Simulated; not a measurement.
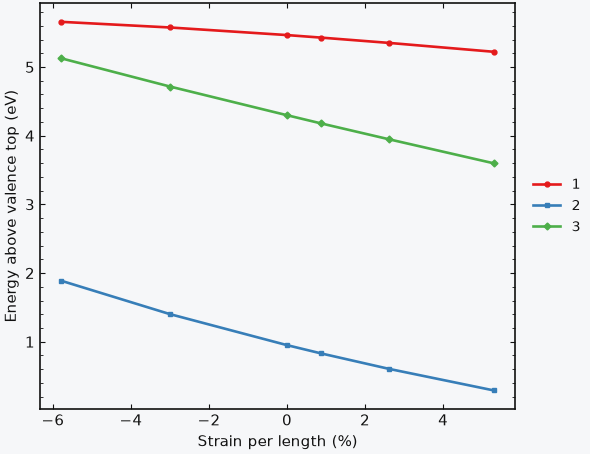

Lowest conduction level at each named k point, counted from the valence-band top at L. The names follow the standardised cell of this lattice; in reduced coordinates of the cell that was run, X is (0.5, 0, 0.5) and L is (0.5, 0.5, 0.5). The curves are numbered.

System: rocksalt ZnO, space group Fm-3m, 2 atoms in the primitive cell, relaxed with r2SCAN; unstrained, cubic a = 4.268 Å. All lengths are scaled by the strain listed; symmetry fixes the atoms. Points keep the names and reduced coordinates of the unstrained primitive cell. Computed with an electronic-structure code: PBE, built-in PAW set, no spin polarisation, no spin-orbit coupling, 10×10×10 k mesh, 420 eV cutoff, Fermi-Dirac smearing of 0.02 eV.

> Which curve belongs to which k point: L, X and Γ?

1 is L; 2 is Γ; 3 is X. Γ falls by 1.60 eV, X falls by 1.53 eV and L falls by 0.44 eV.

> Which of these conduction levels is lowest, and does that change?

The lowest is the one at Γ, over the whole range, so among these points the gap stays indirect.

LDA, GGA and most meta-GGA functionals understate gaps. The usual form of ZnO is wurtzite.

Cost: 6 timed runs behind this (PBE single point; inputs of 2 atoms) took 0.36 to 5.5 s of wall time each (median 0.63 s), on 2 to 4 threads (processor not recorded). The program was a development build.
